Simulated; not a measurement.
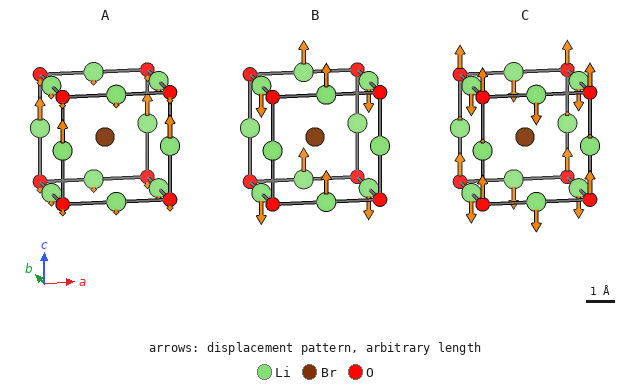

Modes of a crystal of Li$_{3}$BrO (a generated structure), space group Pm-3m (No. 221), at the zone centre (one member of each degenerate set). The orange arrows are the displacements of the atoms (eigenvector over the root of the mass), of arbitrary overall length and sign. Style: ball-and-stick. Shown: the cell of the calculation, slightly off an axis. Only the shorter bonds are drawn.

These are results of an electronic-structure code, DFT PBE, scalar-relativistic, plane waves, PAW, not measurements.

Frequencies are those without the non-analytic (LO–TO) term.

Give the symmetry species and the selection rules of each.

Answer. A is T₁u, infrared-active by symmetry (435 cm⁻¹). B is T₂u, silent by symmetry (neither infrared- nor Raman-active) (250 cm⁻¹). C is T₁u, infrared-active by symmetry (355 cm⁻¹). The crystal has a centre of inversion, so no mode is both.

Cost: the PBE phonon run behind this took 3.2 min (wall time) on one thread of Arm Neoverse V2, with a peak memory of 0.71 GiB. The host was shared with other jobs. The program was a development build.
